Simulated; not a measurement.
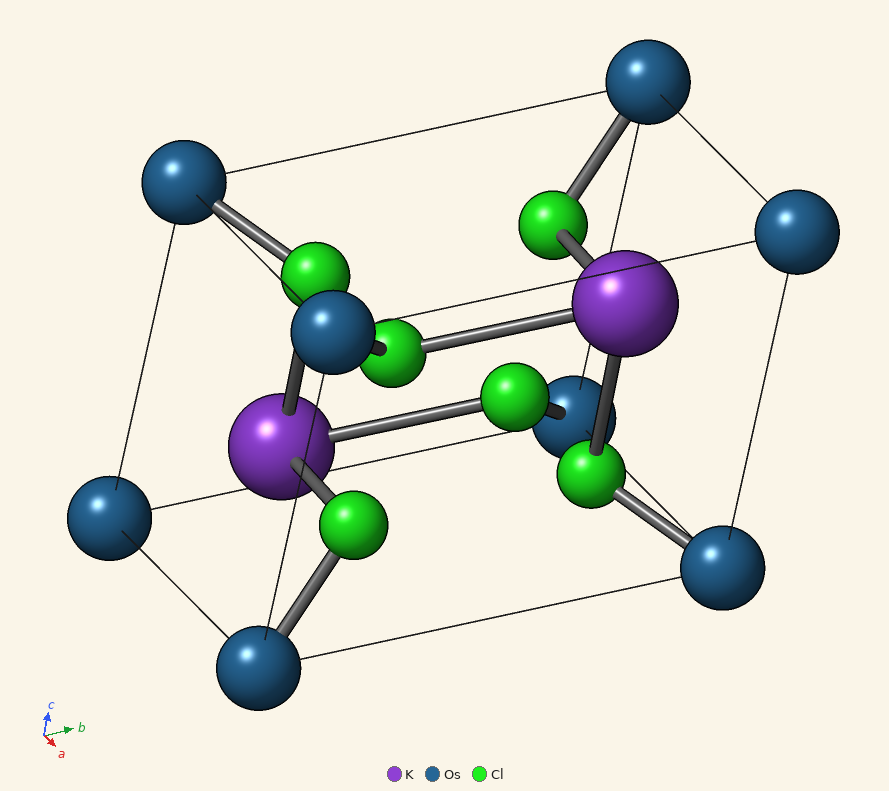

This ball-and-stick model is shown slightly off an axis. One simulation cell is framed, with atoms on its boundary repeated.

```xyz
9
Lattice="0.0000 4.9248 4.9248 4.9248 0.0000 4.9248 4.9248 4.9248 0.0000" Properties=species:S:1:pos:R:3 pbc="T T T"
K     2.4624    2.4624    2.4624
K     7.3872    7.3872    7.3872
Os    0.0000    0.0000    0.0000
Cl    2.4033    4.9248    4.9248
Cl    4.9248    2.4033    4.9248
Cl    7.4463    4.9248    4.9248
Cl    4.9248    7.4463    4.9248
Cl    4.9248    4.9248    2.4033
Cl    4.9248    4.9248    7.4463
```

Computational set-up: DFT, PAW plane waves, r2SCAN, a plane-wave cutoff of 500 eV, a 6×6×6 sampling of the Brillouin zone, Fermi-Dirac smearing of 0.1 eV, no spin polarisation.

Q: How are the electrons shared out in a Bader analysis?

A: K +0.89 e; Os +1.42 e; Cl -0.53 e.

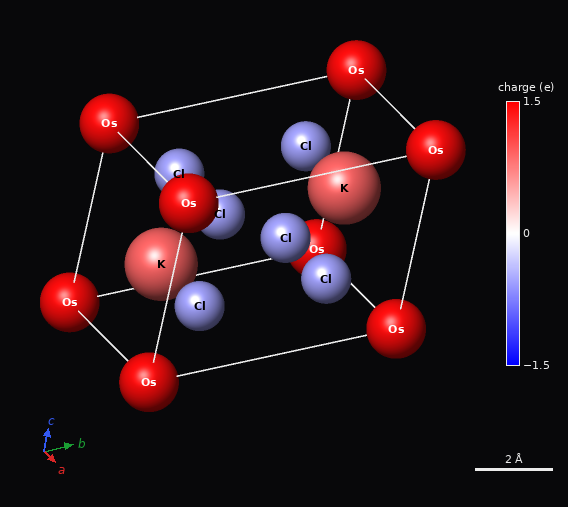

The atoms coloured by those charges.

Where the cell comes from: a generated cell, made by putting these elements into a known structure type (the compound may or may not exist in this form). No relaxation was applied. An electronic-structure calculation with the program was run on it.

At this level of theory the cell isn't at rest (force components up to 1.0 eV/Å), so its distances can differ from those at equilibrium, the more so the softer the solid.

Timing: the run behind this (9 atoms in its input) took 97 s on one thread (processor not recorded). Launch command: `dft run input.yaml --threads 1 --pin off --max-ram 2560MiB --backend cpu --events-out ev --progress --plain --runs-dir out`. The program was a development build.
